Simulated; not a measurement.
# Run report: H₂SeO₃, geometry relaxation (part 1 of 4)

- system: H₂SeO₃ (6 atoms in the cell)
- method: DFT, PBEsol, plane waves, PAW, no spin polarisation

The structure was built on a prototype by a generator; it need not be a known phase.

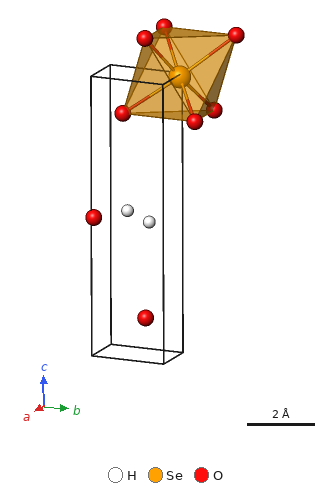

The starting structure (polyhedral view of the cell of the calculation, set on other vectors, seen slightly off an axis; polyhedra are completed across the faces of the cell).

Input file:
```yaml
crystal:
  lattice:
    - [2.8849703547, -0.0011512524, -0.0169648825]
    - [-1.4434821866, 2.4959716585, -0.0019013935]
    - [-0.0498436503, -0.0352278484, 8.4562652006]
  atoms:
    - { symbol: H, position: [0.3401333484, 0.6266046954, 0.4856034772] }
    - { symbol: H, position: [0.6946496628, 0.3783568298, 0.5000495868] }
    - { symbol: Se, position: [-0.0403313107, -0.0151283837, -0.0126693486] }
    - { symbol: O, position: [0.3583347808, 0.7040684243, 0.1401153563] }
    - { symbol: O, position: [0.592909081, 0.3104334296, 0.8513177708] }
    - { symbol: O, position: [0.0480541906, 0.027343054, 0.49341048] }
kpoints:
  mp_grid: { grid: [9, 9, 2] }
hamiltonian:
  xc: pbesol
scf:
  occupations: { method: fermi_dirac, width: 0.05 }
relax:
  f_tol: 0.01
  cell: {}
  max_steps: 120
output:
  write_density: true
  write_potential: true
  elf: true
  volumetric_format: npy
```

Machine: 2 threads of Intel Xeon @ 2.50GHz (Skylake/Cascade Lake), 189 GiB of memory available, shared host.

Command:
```bash
dft run input.yaml --threads 2 --pin off --max-ram 2211MiB --backend cpu --events-out ev --progress --plain --runs-dir out
```

What the program printed:
```
Engine: dft, x86_64-unknown-linux-gnu
Pseudopotentials: kind: paw
Pseudopotential: H, paw, valence charge 1, recommended cutoff 420 eV (normal), H.paw
Pseudopotential: Se, paw, valence charge 16, recommended cutoff 420 eV (normal), Se.paw
Pseudopotential: O, paw, valence charge 6, recommended cutoff 420 eV (normal), O.paw
Functional definition: PBEsol
  exchange = pbesol_x
  correlation = pbesol_c
Crystal: 6 atoms, lattice volume = 60.875 Å³
Basis set: ecut = 420 eV, 1181 PW (Γ), exchange–correlation on 40×40×120 points (8 copies of the dense FFT grid, shifted against one another)
Bands: 24, of which v1, the nominal top of the filled ones, is band 18 counted from 1 (17 counted from 0)
Symmetry: 1 space group operations
Space group: P1 (ITA 1), of the structure as read, at distance tolerance 3.9e-5 Å
k-points: 82 of 162 (time reversal used)
Non-local potential: H, projectors of the file, l = 0: 2, l = 1: 1
Non-local potential: Se, projectors of the file, l = 0: 2, l = 1: 2, l = 2: 3, l = 3: 1
Non-local potential: O, projectors of the file, l = 0: 2, l = 1: 2, l = 2: 1
PAW form: soft (Blöchl's): semilocal exchange-correlation on the pseudo side does not see the compensation charge
PAW frozen core: Se, regenerated for the run's functional, and the local potential with it (the file was generated under x = pbe(κ = 0.804, μ = 0.2195149727645171), c = pbe(β = 0.06672455060314922))
PAW frozen core: O, regenerated for the run's functional, and the local potential with it (the file was generated under x = pbe(κ = 0.804, μ = 0.2195149727645171), c = pbe(β = 0.06672455060314922))
PAW one-centre angular grid: H, 110 points (default); XC on 64 Gauss nodes
PAW one-centre angular grid: Se, 590 points (default); XC on 64 Gauss nodes
PAW one-centre angular grid: O, 110 points (default); XC on 64 Gauss nodes
Initial density: superposition of atomic densities (neutral atoms: chi_scale 0, normalization atom), corrected by the library's trained network
Initial wavefunctions: pseudopotential atomic-orbital guess
Functional: x = pbesol(κ = 0.804, μ = 0.12345679012345678), c = pbesol(β = 0.046)
SCF iter   1: F=—  HF=-7129.614963 eV  |F-HF|=—  |Δ(HF+E_count)|=         —  Δρ=1.60e-2  dr2=1.57e-1  ethr=1.77e-3  ⟨swp⟩=6.1  Hψ=9807  notcnv=0  defer=6
preconditioner: auto → none  [insulator: Δε(μ)=0.269 eV  Ē_g=12.932 eV  σ=0.050 eV  W_gap=0.80  n_scr=6 (ndim 8)  ℏωp=24.3 eV  f_vac=0.167  D(μ)=0.10/eV (n_scr^D=0)  ε∞_Penn≈4.5]
SCF iter   2: F=—  HF=-7129.731638 eV  |F-HF|=—  |Δ(HF+E_count)|=   1.17e-1  Δρ=3.38e-2  dr2=1.43e0  ethr=4.36e-4  ⟨swp⟩=3.0  Hψ=4198  notcnv=0  defer=114  recentre
SCF iter   3: F=—  HF=-7129.601450 eV  |F-HF|=—  |Δ(HF+E_count)|=   1.30e-1  Δρ=1.11e-2  dr2=1.04e-1  ethr=4.36e-4  ⟨swp⟩=3.0  Hψ=3495  notcnv=0  defer=114
SCF iter   4: F=—  HF=-7129.592939 eV  |F-HF|=—  |Δ(HF+E_count)|=   8.51e-3  Δρ=3.80e-3  dr2=4.10e-3  ethr=2.90e-4  ⟨swp⟩=2.0  Hψ=2925  notcnv=0  defer=114
SCF iter   5: F=—  HF=-7129.593721 eV  |F-HF|=—  |Δ(HF+E_count)|=   7.82e-4  Δρ=8.61e-4  dr2=7.32e-4  ethr=1.14e-5  ⟨swp⟩=2.9  Hψ=3150  notcnv=0  defer=114
SCF iter   6: F=—  HF=-7129.593762 eV  |F-HF|=—  |Δ(HF+E_count)|=   4.11e-5  Δρ=2.97e-4  dr2=8.34e-5  ethr=2.03e-6  ⟨swp⟩=1.4  Hψ=2039  notcnv=0  defer=114
SCF iter   7: F=—  HF=-7129.593786 eV  |F-HF|=—  |Δ(HF+E_count)|=   2.39e-5  Δρ=9.12e-5  dr2=5.56e-6  ethr=2.32e-7  ⟨swp⟩=1.2  Hψ=1868  notcnv=0  defer=114
SCF iter   8: F=—  HF=-7129.593789 eV  |F-HF|=—  |Δ(HF+E_count)|=   3.46e-6  Δρ=1.88e-5  dr2=1.44e-7  ethr=1.54e-8  ⟨swp⟩=2.1  Hψ=2419  notcnv=0  defer=114
SCF iter   9: F=-7129.593789 eV  HF=-7129.593789 eV  |F-HF|=2.99e-8  |Δ(HF+E_count)|=   3.01e-7  Δρ=8.39e-6  dr2=4.64e-8  ethr=2.78e-10  ⟨swp⟩=8.3  Hψ=10850  notcnv=0
SCF 1 converged in 9 iterations: F = -7129.593789 eV  dr2 = 4.64e-8
  greatest PAW one-centre occupation: 1.000 electrons in one spin orbital (limit 2), on the Se atom at site 2 (counted from 0), in its partial waves of l = 2
relax step   1: F+E_penalty+E_count = -7129.59378933 eV  Δ(F+E_penalty+E_count) = +0.000e0 eV  max|allowed force component| = 1.947e0 eV/Å  Δτ_max = 0.0000 Å  P = -3.676 GPa  Ω = 60.875 Å³  (9 SCF iters, dr2 threshold 1.00e-7 eV, accepted)
Crystal: 6 atoms, lattice volume = 60.642 Å³
Basis set: ecut = 420 eV, 1177 PW (Γ), exchange–correlation on 40×40×120 points (8 copies of the dense FFT grid, shifted against one another)
Initial density: handed on by an earlier stage of this run
Initial wavefunctions: those handed on with the density
iter 1 solved again at ethr=1.91e-4 eV; its pass at ethr=3.10e-3 eV (dr2=6.89e-2 eV) is discarded
SCF iter   1: F=—  HF=-7130.098966 eV  |F-HF|=—  |Δ(HF+E_count)|=         —  Δρ=1.59e-2  dr2=6.90e-2  ethr=1.91e-4  ⟨swp⟩=1.1  Hψ=11638  notcnv=0
preconditioner: auto → none  [insulator: Δε(μ)=0.539 eV  Ē_g=13.260 eV  σ=0.050 eV  W_gap=0.99  n_scr=8 (ndim 8)  ℏωp=24.3 eV  f_vac=0.178  D(μ)=0.01/eV (n_scr^D=0)  ε∞_Penn≈4.4]
SCF iter   2: F=—  HF=-7130.086603 eV  |F-HF|=—  |Δ(HF+E_count)|=   1.24e-2  Δρ=8.22e-3  dr2=4.04e-2  ethr=1.91e-4  ⟨swp⟩=3.0  Hψ=3762  notcnv=0  defer=1
SCF iter   3: F=—  HF=-7130.094227 eV  |F-HF|=—  |Δ(HF+E_count)|=   7.62e-3  Δρ=1.17e-2  dr2=1.46e-1  ethr=1.12e-4  ⟨swp⟩=3.0  Hψ=3456  notcnv=0  defer=4  recentre
SCF iter   4: F=—  HF=-7130.083785 eV  |F-HF|=—  |Δ(HF+E_count)|=   1.04e-2  Δρ=5.70e-3  dr2=3.78e-2  ethr=1.12e-4  ⟨swp⟩=3.0  Hψ=3161  notcnv=0  defer=40
SCF iter   5: F=—  HF=-7130.080336 eV  |F-HF|=—  |Δ(HF+E_count)|=   3.45e-3  Δρ=9.64e-4  dr2=2.70e-4  ethr=1.05e-4  ⟨swp⟩=2.0  Hψ=2481  notcnv=0  defer=45
SCF iter   6: F=—  HF=-7130.080428 eV  |F-HF|=—  |Δ(HF+E_count)|=   9.16e-5  Δρ=2.82e-4  dr2=2.94e-5  ethr=7.50e-7  ⟨swp⟩=2.1  Hψ=2826  notcnv=0  defer=45
SCF iter   7: F=—  HF=-7130.080433 eV  |F-HF|=—  |Δ(HF+E_count)|=   4.93e-6  Δρ=9.65e-5  dr2=3.22e-6  ethr=8.18e-8  ⟨swp⟩=2.5  Hψ=3134  notcnv=0  defer=45
SCF iter   8: F=—  HF=-7130.080434 eV  |F-HF|=—  |Δ(HF+E_count)|=   6.81e-7  Δρ=3.73e-5  dr2=6.37e-7  ethr=8.95e-9  ⟨swp⟩=2.0  Hψ=2885  notcnv=0  defer=45
SCF iter   9: F=-7130.080434 eV  HF=-7130.080434 eV  |F-HF|=7.35e-9  |Δ(HF+E_count)|=   2.00e-8  Δρ=9.49e-6  dr2=2.25e-8  ethr=1.67e-9  ⟨swp⟩=9.0  Hψ=12936  notcnv=0
SCF 2 converged in 9 iterations: F = -7130.080434 eV  dr2 = 2.25e-8
relax step   2: F+E_penalty+E_count = -7130.08043356 eV  Δ(F+E_penalty+E_count) = -4.866e-1 eV  max|allowed force component| = 3.288e0 eV/Å  Δτ_max = 0.0962 Å  P = -1.337 GPa  Ω = 60.642 Å³  energy of the carried Pulay correction = +9.725e-4 eV  (9 SCF iters, dr2 threshold 6.00e-7 eV, accepted)
[... from here on the SCF iterations and repeated set-up lines of each step are left out, up to the last step ...]
SCF 3 converged in 8 iterations: F = -7131.391561 eV  dr2 = 6.16e-8
relax step   3: F+E_penalty+E_count = -7131.39156080 eV  Δ(F+E_penalty+E_count) = -1.311e0 eV  max|allowed force component| = 5.079e0 eV/Å  Δτ_max = 0.1711 Å  P = +8.002 GPa  Ω = 60.031 Å³  energy of the carried Pulay correction = +3.547e-3 eV  (8 SCF iters, dr2 threshold 6.00e-7 eV, accepted)
SCF 4 converged in 9 iterations: F = -7132.282556 eV  dr2 = 2.40e-8
relax step   4: F+E_penalty+E_count = -7132.28255588 eV  Δ(F+E_penalty+E_count) = -8.910e-1 eV  max|allowed force component| = 3.890e0 eV/Å  Δτ_max = 0.1943 Å  P = +23.212 GPa  Ω = 60.288 Å³  energy of the carried Pulay correction = +2.460e-3 eV  (9 SCF iters, dr2 threshold 6.00e-7 eV, accepted)
SCF 5 converged in 7 iterations: F = -7133.239744 eV  dr2 = 3.25e-7
relax step   5: F+E_penalty+E_count = -7133.23974415 eV  Δ(F+E_penalty+E_count) = -9.572e-1 eV  max|allowed force component| = 1.887e0 eV/Å  Δτ_max = 0.1130 Å  P = +8.672 GPa  Ω = 62.812 Å³  energy of the carried Pulay correction = -7.959e-3 eV  (7 SCF iters, dr2 threshold 6.00e-7 eV, accepted)
SCF 6 converged in 7 iterations: F = -7133.538673 eV  dr2 = 1.41e-7
relax step   6: F+E_penalty+E_count = -7133.53867317 eV  Δ(F+E_penalty+E_count) = -2.989e-1 eV  max|allowed force component| = 4.036e0 eV/Å  Δτ_max = 0.1538 Å  P = +5.353 GPa  Ω = 66.073 Å³  energy of the carried Pulay correction = -2.081e-2 eV  (7 SCF iters, dr2 threshold 6.00e-7 eV, accepted)
SCF 7 converged in 7 iterations: F = -7133.786777 eV  dr2 = 1.16e-7
relax step   7: F+E_penalty+E_count = -7133.78677738 eV  Δ(F+E_penalty+E_count) = -2.481e-1 eV  max|allowed force component| = 1.706e0 eV/Å  Δτ_max = 0.1893 Å  P = +0.429 GPa  Ω = 66.999 Å³  energy of the carried Pulay correction = -2.434e-2 eV  (7 SCF iters, dr2 threshold 6.00e-7 eV, accepted)
SCF 8 converged in 7 iterations: F = -7133.872810 eV  dr2 = 1.42e-7
relax step   8: F+E_penalty+E_count = -7133.87281028 eV  Δ(F+E_penalty+E_count) = -8.603e-2 eV  max|allowed force component| = 2.142e0 eV/Å  Δτ_max = 0.1951 Å  P = -3.504 GPa  Ω = 67.733 Å³  energy of the carried Pulay correction = -2.710e-2 eV  (7 SCF iters, dr2 threshold 6.00e-7 eV, accepted)
SCF 9 converged in 7 iterations: F = -7133.966423 eV  dr2 = 3.57e-7
relax step   9: F+E_penalty+E_count = -7133.96642253 eV  Δ(F+E_penalty+E_count) = -9.361e-2 eV  max|allowed force component| = 5.642e-1 eV/Å  Δτ_max = 0.1982 Å  P = +0.424 GPa  Ω = 64.992 Å³  energy of the carried Pulay correction = -1.662e-2 eV  (7 SCF iters, dr2 threshold 6.00e-7 eV, accepted)
SCF 10 converged in 7 iterations: F = -7134.008598 eV  dr2 = 1.62e-7
relax step  10: F+E_penalty+E_count = -7134.00859754 eV  Δ(F+E_penalty+E_count) = -4.218e-2 eV  max|allowed force component| = 2.798e-1 eV/Å  Δτ_max = 0.2000 Å  P = +0.199 GPa  Ω = 64.803 Å³  energy of the carried Pulay correction = -1.588e-2 eV  (7 SCF iters, dr2 threshold 6.00e-7 eV, accepted)
SCF 11 converged in 7 iterations: F = -7134.038771 eV  dr2 = 1.20e-7
relax step  11: F+E_penalty+E_count = -7134.03877057 eV  Δ(F+E_penalty+E_count) = -3.017e-2 eV  max|allowed force component| = 5.230e-1 eV/Å  Δτ_max = 0.1299 Å  P = -0.125 GPa  Ω = 63.994 Å³  energy of the carried Pulay correction = -1.269e-2 eV  (7 SCF iters, dr2 threshold 6.00e-7 eV, accepted)
SCF 12 converged in 5 iterations: F = -7134.043469 eV  dr2 = 2.73e-7
relax step  12: F+E_penalty+E_count = -7134.04346872 eV  Δ(F+E_penalty+E_count) = -4.698e-3 eV  max|allowed force component| = 5.577e-1 eV/Å  Δτ_max = 0.0111 Å  P = -0.167 GPa  Ω = 63.818 Å³  energy of the carried Pulay correction = -1.200e-2 eV  (5 SCF iters, dr2 threshold 6.00e-7 eV, accepted)
SCF 13 converged in 7 iterations: F = -7133.939878 eV  dr2 = 1.68e-7
relax step  13: F+E_penalty+E_count = -7133.93987791 eV  Δ(F+E_penalty+E_count) = +1.036e-1 eV  max|allowed force component| = 2.213e0 eV/Å  Δτ_max = 0.1951 Å  P = -4.957 GPa  Ω = 62.306 Å³  energy of the carried Pulay correction = -5.904e-3 eV  (7 SCF iters, dr2 threshold 6.00e-7 eV, rejected (line search))
SCF 14 converged in 12 iterations: F = -7134.084121 eV  dr2 = 6.89e-12
relax step  14: F+E_penalty+E_count = -7134.08412150 eV  Δ(F+E_penalty+E_count) = -4.065e-2 eV  max|allowed force component| = 8.245e-1 eV/Å  Δτ_max = 0.0602 Å  P = +0.319 GPa  Ω = 62.525 Å³  energy of the carried Pulay correction = -6.794e-3 eV  (12 SCF iters, accepted)
SCF 15 converged in 8 iterations: F = -7134.164445 eV  dr2 = 5.14e-9
relax step  15: F+E_penalty+E_count = -7134.16444479 eV  Δ(F+E_penalty+E_count) = -8.032e-2 eV  max|allowed force component| = 1.161e0 eV/Å  Δτ_max = 0.0745 Å  P = -0.261 GPa  Ω = 61.356 Å³  energy of the carried Pulay correction = -2.003e-3 eV  (8 SCF iters, dr2 threshold 6.00e-7 eV, accepted)
SCF 16 converged in 7 iterations: F = -7134.253616 eV  dr2 = 1.00e-7
relax step  16: F+E_penalty+E_count = -7134.25361647 eV  Δ(F+E_penalty+E_count) = -8.917e-2 eV  max|allowed force component| = 2.019e0 eV/Å  Δτ_max = 0.1094 Å  P = +1.556 GPa  Ω = 59.813 Å³  energy of the carried Pulay correction = +4.471e-3 eV  (7 SCF iters, dr2 threshold 6.00e-7 eV, accepted)
SCF 17 converged in 8 iterations: F = -7134.337441 eV  dr2 = 3.37e-7
relax step  17: F+E_penalty+E_count = -7134.33744098 eV  Δ(F+E_penalty+E_count) = -8.382e-2 eV  max|allowed force component| = 2.445e0 eV/Å  Δτ_max = 0.1469 Å  P = +1.527 GPa  Ω = 63.825 Å³  energy of the carried Pulay correction = -1.202e-2 eV  (8 SCF iters, dr2 threshold 6.00e-7 eV, accepted)
SCF 18 converged in 8 iterations: F = -7134.443504 eV  dr2 = 3.85e-7
relax step  18: F+E_penalty+E_count = -7134.44350381 eV  Δ(F+E_penalty+E_count) = -1.061e-1 eV  max|allowed force component| = 1.446e0 eV/Å  Δτ_max = 0.2000 Å  P = -1.895 GPa  Ω = 68.386 Å³  energy of the carried Pulay correction = -2.953e-2 eV  (8 SCF iters, dr2 threshold 6.00e-7 eV, accepted)
SCF 19 converged in 8 iterations: F = -7134.510756 eV  dr2 = 1.43e-7
relax step  19: F+E_penalty+E_count = -7134.51075621 eV  Δ(F+E_penalty+E_count) = -6.725e-2 eV  max|allowed force component| = 6.023e-1 eV/Å  Δτ_max = 0.2000 Å  P = +1.929 GPa  Ω = 65.318 Å³  energy of the carried Pulay correction = -1.789e-2 eV  (8 SCF iters, dr2 threshold 6.00e-7 eV, accepted)
SCF 20 converged in 8 iterations: F = -7134.546679 eV  dr2 = 2.28e-8
relax step  20: F+E_penalty+E_count = -7134.54667917 eV  Δ(F+E_penalty+E_count) = -3.592e-2 eV  max|allowed force component| = 2.001e-1 eV/Å  Δτ_max = 0.2000 Å  P = -0.439 GPa  Ω = 65.977 Å³  energy of the carried Pulay correction = -2.044e-2 eV  (8 SCF iters, dr2 threshold 6.00e-7 eV, accepted)
SCF 21 converged in 7 iterations: F = -7134.554252 eV  dr2 = 2.49e-7
relax step  21: F+E_penalty+E_count = -7134.55425192 eV  Δ(F+E_penalty+E_count) = -7.573e-3 eV  max|allowed force component| = 1.407e-1 eV/Å  Δτ_max = 0.0744 Å  P = -0.280 GPa  Ω = 66.204 Å³  energy of the carried Pulay correction = -2.131e-2 eV  (7 SCF iters, dr2 threshold 6.00e-7 eV, accepted)
SCF 22 converged in 6 iterations: F = -7134.555996 eV  dr2 = 3.70e-7
relax step  22: F+E_penalty+E_count = -7134.55599636 eV  Δ(F+E_penalty+E_count) = -1.744e-3 eV  max|allowed force component| = 1.360e-1 eV/Å  Δτ_max = 0.0291 Å  P = -0.252 GPa  Ω = 66.188 Å³  energy of the carried Pulay correction = -2.125e-2 eV  (6 SCF iters, dr2 threshold 6.00e-7 eV, accepted)
SCF 23 converged in 6 iterations: F = -7134.558091 eV  dr2 = 4.03e-7
relax step  23: F+E_penalty+E_count = -7134.55809120 eV  Δ(F+E_penalty+E_count) = -2.095e-3 eV  max|allowed force component| = 1.416e-1 eV/Å  Δτ_max = 0.0332 Å  P = -0.226 GPa  Ω = 66.048 Å³  energy of the carried Pulay correction = -2.071e-2 eV  (6 SCF iters, dr2 threshold 6.00e-7 eV, accepted)
SCF 24 converged in 6 iterations: F = -7134.559205 eV  dr2 = 7.09e-8
relax step  24: F+E_penalty+E_count = -7134.55920463 eV  Δ(F+E_penalty+E_count) = -1.113e-3 eV  max|allowed force component| = 9.511e-2 eV/Å  Δτ_max = 0.0244 Å  P = -0.166 GPa  Ω = 66.082 Å³  energy of the carried Pulay correction = -2.084e-2 eV  (6 SCF iters, dr2 threshold 6.00e-7 eV, accepted)
SCF 25 converged in 6 iterations: F = -7134.559532 eV  dr2 = 1.91e-7
relax step  25: F+E_penalty+E_count = -7134.55953179 eV  Δ(F+E_penalty+E_count) = -3.272e-4 eV  max|allowed force component| = 4.202e-2 eV/Å  Δτ_max = 0.0183 Å  P = +0.150 GPa  Ω = 66.254 Å³  energy of the carried Pulay correction = -2.150e-2 eV  (6 SCF iters, dr2 threshold 5.65e-7 eV, accepted)
SCF 26 converged in 5 iterations: F = -7134.559239 eV  dr2 = 1.05e-7
relax step  26: F+E_penalty+E_count = -7134.55923886 eV  Δ(F+E_penalty+E_count) = +2.929e-4 eV  max|allowed force component| = 3.455e-2 eV/Å  Δτ_max = 0.0046 Å  P = +0.088 GPa  Ω = 66.366 Å³  energy of the carried Pulay correction = -2.193e-2 eV  (5 SCF iters, dr2 threshold 1.99e-7 eV, accepted)
SCF 27 converged in 7 iterations: F = -7134.558588 eV  dr2 = 1.30e-8
relax step  27: F+E_penalty+E_count = -7134.55858803 eV  Δ(F+E_penalty+E_count) = +6.508e-4 eV  max|allowed force component| = 2.627e-2 eV/Å  Δτ_max = 0.0244 Å  P = +0.017 GPa  Ω = 66.547 Å³  energy of the carried Pulay correction = -2.262e-2 eV  (7 SCF iters, dr2 threshold 1.06e-7 eV, accepted)
SCF 28 converged in 6 iterations: F = -7134.558756 eV  dr2 = 4.30e-8
relax step  28: F+E_penalty+E_count = -7134.55875602 eV  Δ(F+E_penalty+E_count) = -1.680e-4 eV  max|allowed force component| = 9.878e-3 eV/Å  Δτ_max = 0.0167 Å  P = -0.059 GPa  Ω = 66.588 Å³  energy of the carried Pulay correction = -2.278e-2 eV  (6 SCF iters, dr2 threshold 4.31e-8 eV, accepted)
SCF 29 converged in 6 iterations: F = -7134.558996 eV  dr2 = 3.01e-9
relax step  29: F+E_penalty+E_count = -7134.55899596 eV  Δ(F+E_penalty+E_count) = -2.399e-4 eV  max|allowed force component| = 8.174e-3 eV/Å  Δτ_max = 0.0051 Å  P = +0.014 GPa  Ω = 66.534 Å³  energy of the carried Pulay correction = -2.257e-2 eV  (6 SCF iters, dr2 threshold 2.27e-8 eV, accepted)
SCF 30 converged in 9 iterations: F = -7134.730203 eV  dr2 = 1.83e-11
relax step  30: F+E_penalty+E_count = -7134.73020285 eV  Δ(F+E_penalty+E_count) = -1.712e-1 eV  max|allowed force component| = 4.252e-2 eV/Å  Δτ_max = 0.0000 Å  P = +2.947 GPa  Ω = 66.534 Å³  stress off target by 5.49e0 GPa  SCF on the basis re-selected at this cell (its energy is not comparable with the rows above)  (9 SCF iters)
SCF 31 converged in 7 iterations: F = -7134.794616 eV  dr2 = 4.01e-8
relax step  31: F+E_penalty+E_count = -7134.79461621 eV  Δ(F+E_penalty+E_count) = -6.441e-2 eV  max|allowed force component| = 1.374e-1 eV/Å  Δτ_max = 0.0548 Å  P = +1.296 GPa  Ω = 68.891 Å³  energy of the carried Pulay correction = -1.160e-2 eV  (7 SCF iters, dr2 threshold 6.00e-7 eV, accepted)
SCF 32 converged in 7 iterations: F = -7134.800462 eV  dr2 = 9.14e-8
relax step  32: F+E_penalty+E_count = -7134.80046246 eV  Δ(F+E_penalty+E_count) = -5.846e-3 eV  max|allowed force component| = 1.351e-1 eV/Å  Δτ_max = 0.0506 Å  P = +0.190 GPa  Ω = 72.193 Å³  energy of the carried Pulay correction = -3.356e-2 eV  (7 SCF iters, dr2 threshold 6.00e-7 eV, accepted)
SCF 33 converged in 8 iterations: F = -7134.792232 eV  dr2 = 5.99e-8
relax step  33: F+E_penalty+E_count = -7134.79223242 eV  Δ(F+E_penalty+E_count) = +8.230e-3 eV  max|allowed force component| = 2.101e-1 eV/Å  Δτ_max = 0.1506 Å  P = +0.732 GPa  Ω = 73.261 Å³  energy of the carried Pulay correction = -4.247e-2 eV  (8 SCF iters, dr2 threshold 6.00e-7 eV, accepted)
SCF 34 converged in 7 iterations: F = -7134.788302 eV  dr2 = 3.81e-8
relax step  34: F+E_penalty+E_count = -7134.78830215 eV  Δ(F+E_penalty+E_count) = +3.930e-3 eV  max|allowed force component| = 1.195e-1 eV/Å  Δτ_max = 0.0404 Å  P = +0.302 GPa  Ω = 74.128 Å³  energy of the carried Pulay correction = -5.018e-2 eV  (7 SCF iters, dr2 threshold 6.00e-7 eV, accepted)
SCF 35 converged in 6 iterations: F = -7134.784085 eV  dr2 = 5.78e-7
```

Run time: the PBEsol relaxation behind this (6 atoms in its input) took 16 min on 2 threads of Intel Xeon at 2.5 GHz (Skylake/Cascade Lake). The machine was shared with other jobs. The program was a development build.
